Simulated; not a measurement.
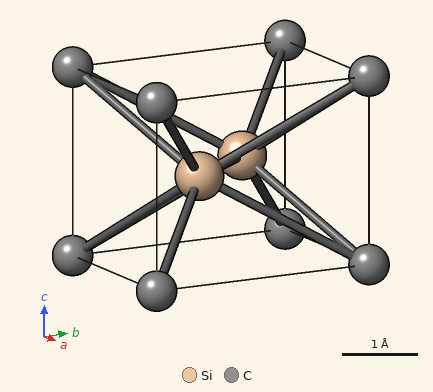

Ball-and-stick drawing of the structure, looking slightly off an axis. The parallelepiped is the conventional unit cell. Cell: a = 4.13 Å, b = 4.13 Å, c = 2.56 Å, α = 90.00°, β = 90.00°, γ = 120.00°.

The structure was taken from a structure type filled with these elements by a generator (whether the compound takes this form wasn't checked). Earlier steps of the study may have refined or changed the cell and positions. It was run through an electronic-structure code as a DFT input.

> In words:

The stoichiometry is Si2C. The structure has P6/mmm (No. 191) symmetry and a primitive hexagonal lattice. The prototype is AlB₂ type. Counting shared atoms by their share gives 2 Si, 1 C, or 3 atoms. With all contacts inside bonding distance counted, the coordination numbers are Si 11 and C 12.

Theory: DFT PBE, scalar-relativistic, plane waves, PAW. Numerical settings: E_cut = 420 eV, a 12×12×16 k-point mesh, Gaussian smearing of 0.1 eV, no spin polarisation.

> Is it conducting or gapped at this level?

No gap: in this calculation bands cross the Fermi level.

> What are the atomic charges by Bader's partition?

Si +0.28 e; C -0.55 e.

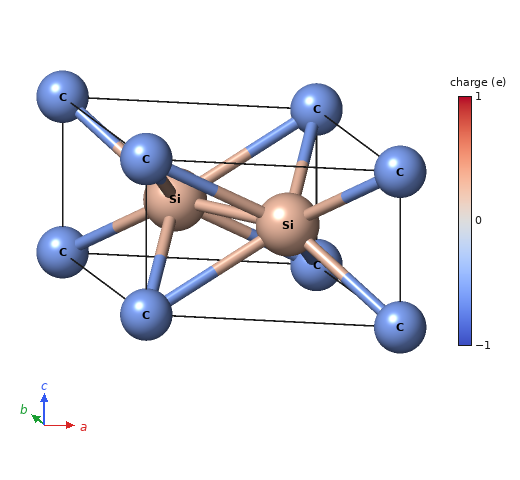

The atoms coloured by those charges. The run's cell of 3 atoms is drawn.

> Has the structure come to rest?

Yes. All forces vanish to within 0.01 eV/Å. The pressure is 0.0 GPa, close to zero.

Run time: the PBE single point behind this (3 atoms in its input) took 21 s of wall time on one thread of Arm Neoverse V2, with a peak memory of 0.35 GiB. Launch command: `dft run input.yaml --threads 1 --pin off --max-ram 2560MiB --backend cpu --events-out ev --progress --plain --runs-dir out`. The host was shared with other jobs. The program was a development build.
